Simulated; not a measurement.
ZnCd₁₅S₁₆

Input file:

```
crystal:
  lattice:
    - [4.1009837538, -7.1031122227, 0.0]
    - [4.1009837538, 7.1031122227, 0.0]
    - [0.0, 0.0, 13.361701767]
  atoms:
    - { symbol: Zn, position: [0.3333333333, 0.1666666667, -0.0001891973] }
    - { symbol: Cd, position: [0.3333333333, 0.1666666667, 0.4994282073] }
    - { symbol: Cd, position: [0.8332814084, 0.1665628168, -0.0012112844] }
    - { symbol: Cd, position: [0.8344386293, 0.1688772587, 0.5000966643] }
    - { symbol: Cd, position: [0.3334371832, 0.6667185916, -0.0012112844] }
    - { symbol: Cd, position: [0.3311227413, 0.6655613707, 0.5000966643] }
    - { symbol: Cd, position: [0.8332814084, 0.6667185916, -0.0012112844] }
    - { symbol: Cd, position: [0.8344386293, 0.6655613707, 0.5000966643] }
    - { symbol: Cd, position: [0.6628599033, 0.3314299516, 0.2463850064] }
    - { symbol: Cd, position: [0.6636227528, 0.3318113764, 0.7541322748] }
    - { symbol: Cd, position: [0.1685700484, 0.3314299516, 0.2463850064] }
    - { symbol: Cd, position: [0.1681886236, 0.3318113764, 0.7541322748] }
    - { symbol: Cd, position: [0.6666666667, 0.8333333333, 0.2510120325] }
    - { symbol: Cd, position: [0.6666666667, 0.8333333333, 0.7470938681] }
    - { symbol: Cd, position: [0.1685700484, 0.8371400967, 0.2463850064] }
    - { symbol: Cd, position: [0.1681886236, 0.8363772472, 0.7541322748] }
    - { symbol: S, position: [0.3333333333, 0.1666666667, 0.1754693293] }
    - { symbol: S, position: [0.3333333333, 0.1666666667, 0.6874201109] }
    - { symbol: S, position: [0.8329852421, 0.1659704842, 0.187365475] }
    - { symbol: S, position: [0.8350268255, 0.170053651, 0.6893175445] }
    - { symbol: S, position: [0.3340295158, 0.6670147579, 0.187365475] }
    - { symbol: S, position: [0.329946349, 0.6649731745, 0.6893175445] }
    - { symbol: S, position: [0.8329852421, 0.6670147579, 0.187365475] }
    - { symbol: S, position: [0.8350268255, 0.6649731745, 0.6893175445] }
    - { symbol: S, position: [0.6658189307, 0.3329094654, 0.4354091704] }
    - { symbol: S, position: [0.6489102275, 0.3244551138, 0.9432743278] }
    - { symbol: S, position: [0.1670905346, 0.3329094654, 0.4354091704] }
    - { symbol: S, position: [0.1755448862, 0.3244551138, 0.9432743278] }
    - { symbol: S, position: [0.6666666667, 0.8333333333, 0.4397422933] }
    - { symbol: S, position: [0.6666666667, 0.8333333333, 0.9357158193] }
    - { symbol: S, position: [0.1670905346, 0.8341810693, 0.4354091704] }
    - { symbol: S, position: [0.1755448862, 0.8510897725, 0.9432743278] }
basis:
  ecutwfc: 420
kpoints:
  mp_grid: { grid: [6, 6, 2] }
  band_path: { path: [[0.0, 0.0, 0.0], [0.05, 0.0, 0.0]], npoints: 1 }
hamiltonian:
  xc: pbesol
scf:
  occupations: { method: gaussian, width: 0.02 }
  n_extra_bands: 19
output:
  forces: true
  stress: true
  eigenvalues: true
  write_density: true
  write_potential: true
  elf: true
  volumetric_format: npy
```

Launched as:

```sh
dft run input.yaml --threads 8 --pin off --max-ram 22528MiB --backend cpu --events-out ev --progress --plain --runs-dir out
```

Below, planes, directions and counts refer to the conventional cell (a = 8.20 Å, b = 8.20 Å, c = 13.36 Å, α = 90.00°, β = 90.00°, γ = 120.00°).

Space group P3m1; a generated structure, not necessarily the stable one.

The calculation used DFT PBEsol, scalar-relativistic, plane waves, PAW.

Core electrons are frozen (PAW), and the valence fields are smoothed inside the atomic spheres.

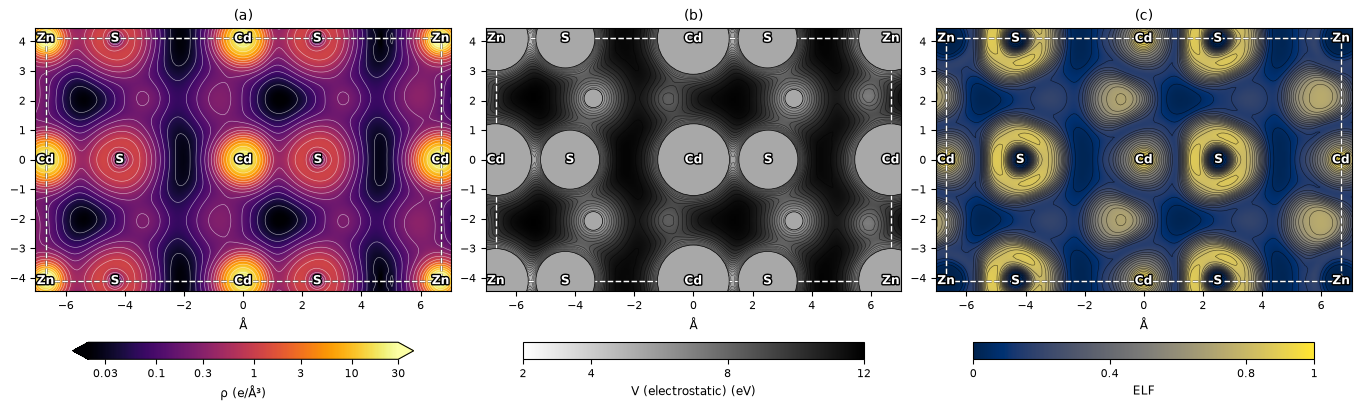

Figure 1. (a) valence charge density (pseudo); (b) electrostatic potential (local pseudopotential plus Hartree) felt by an electron; (c) ELF on the (11̄0) plane of the conventional cell. Grey discs cover the atomic cores in the potential map.

> Interpret the plot.

The section cuts through Zn, Cd and S sites. Zn–S (2.35 Å): ρ at the midpoint is about 0.49 e/Å³; the ELF peaks at about 0.90 in the valence shell of S, 0.9 Å from its nucleus, and is about 0.55 at the midpoint. Cd–S (2.51 Å): the density is about 0.43 e/Å³ at the midpoint; the ELF peaks at about 0.90 in the valence shell of S, 0.8 Å from its nucleus, and is about 0.35 at the midpoint. Between the atoms the lowest density in this plane is 0.02 e/Å³. The features right at Cd lie inside the PAW spheres, where the map follows smoothed inner orbitals and isn't to be read closely. Outside the cores the potential energy rises away from the atoms and is highest about 2.3 Å from the nearest atoms; its zero is arbitrary.

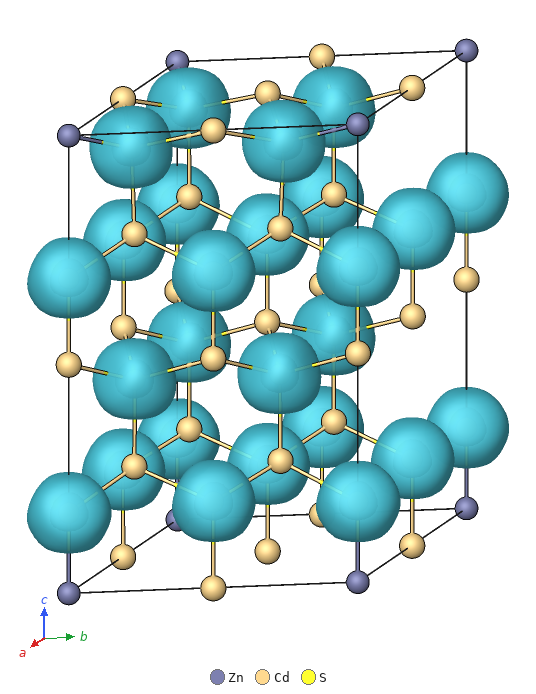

Figure 2. Isosurface of the ELF at 0.7 (cyan), seen slightly off an axis. Only the valence region is drawn (cores and ρ < 0.01 e/Å³ removed). Sticks mark near contacts.

> What do the ELF domains correspond to?

The surface consists of 16 regions wrapped around S (the valence shell of each), counted in one cell of 32 atoms. Any copies at cell faces, edges or corners count once.

> Does the calculation give a band gap?

It is gapped, with a Kohn–Sham gap of 1.1 eV on the k-point mesh (the band edges may lie off the mesh, which would make the gap smaller).

Cost: the run behind this (32 atoms in its input) needed 38 s (wall time) on 8 threads of Intel Xeon Platinum 8375C (Ice Lake), with a peak memory of 6.8 GiB. The host was shared, so the time is rough. The program was a development build.
